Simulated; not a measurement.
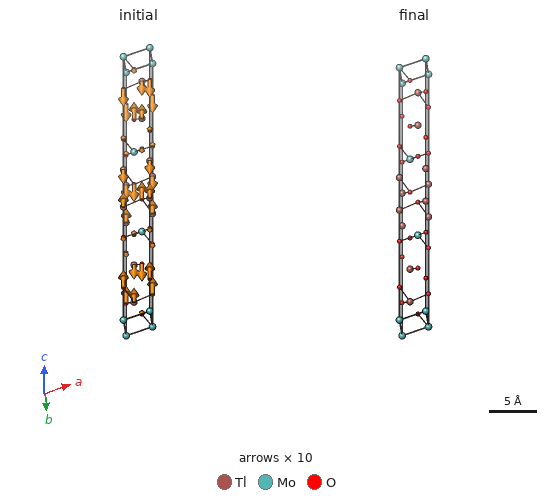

The structure of crystalline Tl$_{2}$MoO$_{4}$ (built on the Bi2PbSe4-166 type type) before (left) and after (right) a relaxation, at one scale. The orange arrows give the displacements (the part carried along by the change of the cell is left out), 10 times their true length.

The picture is a ball-and-stick view of the conventional cell (3 times the calculation's cell), seen from a free direction. Lengths and directions refer to the drawn axes.

Theory: DFT, r2SCAN+rVV10, plane waves, PAW. Settings: plane-wave cutoff 500 eV; k-point mesh 8 × 8 × 8; occupations fermi dirac; smearing width 0.03 eV; no spin polarisation; cell and atoms relaxed; force threshold 0.01 eV/Å; at most 120 steps.

> Describe what moved and what it gained.

After 7 accepted moves (8 points after the start) the energy has fallen by 8.0 meV per atom. Largest force component: 0.26 eV/Å at the start, 0.00043 eV/Å at the end. Pressure: 0.28 GPa at the start and 0.01 GPa at the end. The SCF was repeated once at an unchanged geometry on a basis and grid sized afresh for the cell, which shifted the energy by 0.3 meV per atom at most. The largest moves relative to the cell, 0.22 Å, are those of O atoms. By element the largest moves are O 0.22 Å, Tl 0.18 Å. Mo stays in place. Cell: a = b 3.431 → 3.428 Å (−0.1 %), c 32.229 → 30.894 Å (−4.1 %). Volume −4.3 %. Some distances before and after: Mo–O 2.076 → 2.084 Å. The space group stays R-3m (No. 166).

Time and hardware: the r2SCAN+rVV10 relaxation behind this (7 atoms in its input) took 2.4 min of wall time on 4 threads of Arm Neoverse V1, with a peak memory of 0.99 GiB. Launch command: `dft run input.yaml --threads 4 --pin off --max-ram 4608MiB --backend cpu --events-out ev --progress --plain --runs-dir out`. The host was shared with other jobs. The program was a development build.
